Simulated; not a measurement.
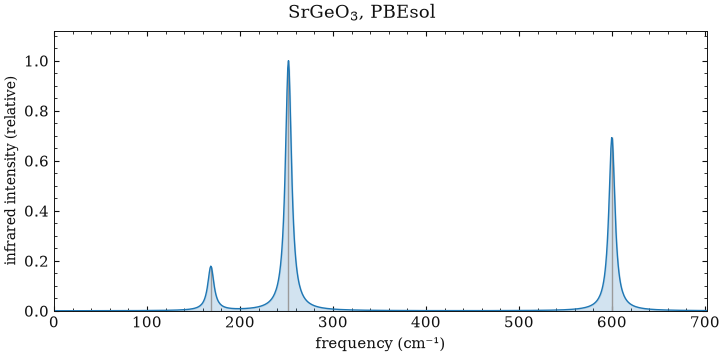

The picture above shows the infrared spectrum of the zone-centre phonons for SrGeO₃, space group Pm-3m (No. 221) (cell built by us, not taken from a database). Lines are broadened by Lorentzians of 8 cm⁻¹ full width; the spectrum is scaled to its strongest line. These are zero-field (TO) frequencies; inactive modes don't show.

The given structure:
```
CELL_PARAMETERS angstrom
3.80335 0.00000 0.00000
0.00000 3.80335 0.00000
0.00000 0.00000 3.80335
ATOMIC_POSITIONS crystal
Sr 0.00000 0.00000 0.00000
Ge 0.50000 0.50000 0.50000
O 0.50000 0.50000 0.00000
O 0.50000 0.00000 0.50000
O 0.00000 0.50000 0.50000
```

Calculation: perturbation theory at the zone centre of a relaxed insulator, optical modes (intensities summed over a level), dielectric tensors and Born charges, a negative frequency is imaginary, spin-unpolarised plane waves. Level: PBEsol.

- periodic directions: 3
- potentials: PAW
- wave cutoff: 420 eV
- k mesh: 6×6×6

> Which are the strongest infrared lines?

The strongest infrared line is at 252.1 cm⁻¹, followed by 600.0 (70 % of it) and 168.7 (18 % of it).

Limits of the calculation: empty bands loosely converged; response not fully shown to be converged on the k mesh; reference bands not vouched for.

The PBEsol phonon run behind this took 1.7 min of wall time on one NVIDIA H100 GPU, with 2 threads of AMD EPYC 7R13 (Zen 3). The host was shared, and the program was a development build.
